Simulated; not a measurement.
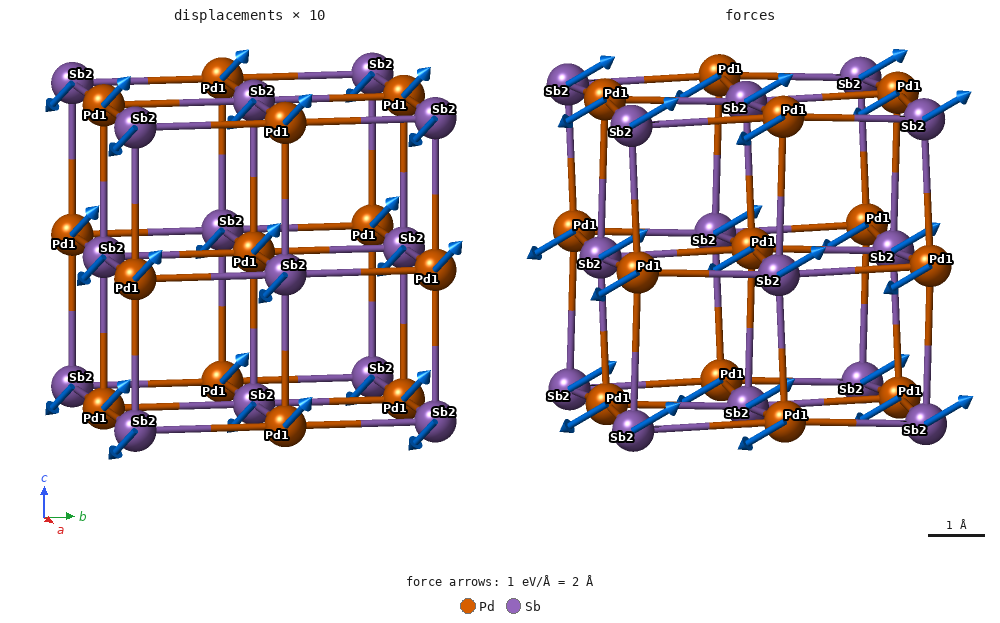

Left: a crystal of SbPd (built on the rocksalt type), with blue arrows for the displacements applied to it (without the part that the change of the cell carries along). Right: the displaced structure with the computed forces. Besides, the cell is strained by +1.4 % roughly along [1 0 2], −0.6 % roughly along [2 1 −1], −2.8 % roughly along [−1 3 1] (volume −2.0 %). The picture is a ball-and-stick view of the conventional cell (4 times the calculation's cell), seen slightly off an axis. Lengths and directions refer to the drawn axes.

Level of theory: DFT PBE, scalar-relativistic, plane waves, PAW. (plane-wave cutoff 420 eV; k-point mesh 12 × 12 × 12; occupations gaussian; smearing width 0.05 eV; no spin polarisation)

### Describe the distortion and the response.

Atoms are displaced by 0.09 Å relative to the cell: Pd1 0.09 Å along [3 2 3], Sb2 0.09 Å along [−3 −2 −3]. No relaxation follows. Among the bonded contacts that change: Pd–Sb 2.777 → 2.635 to 2.919 Å. The space group (tolerance 0.01 Å) goes from Fm-3m (No. 225) to P1 (No. 1). It costs 30.9 meV per atom. The pressure goes from 0.0 to 3.6 GPa. The principal stresses (compression positive) are 5.9 GPa along b, 2.9 GPa along [3 0 −1], 1.9 GPa roughly along [1 0 3]. The largest forces, 0.57 eV/Å, act on Pd1 and Sb2; on Pd1 it points roughly along [−1 −1 −1]. The forces mostly point back along the displacements (cosine −0.96).

Run times: of two timed runs behind this (PBE single point; inputs of 2 atoms), the shorter needed 1.5 s of wall time and the longer 27 s, on 2 threads of Arm Neoverse V2. Launch command: `dft run input.yaml --threads 2 --pin off --max-ram 2662MiB --backend cpu --events-out ev --progress --plain --runs-dir out`. The hosts were shared, so the times are rough. The program was a development build.
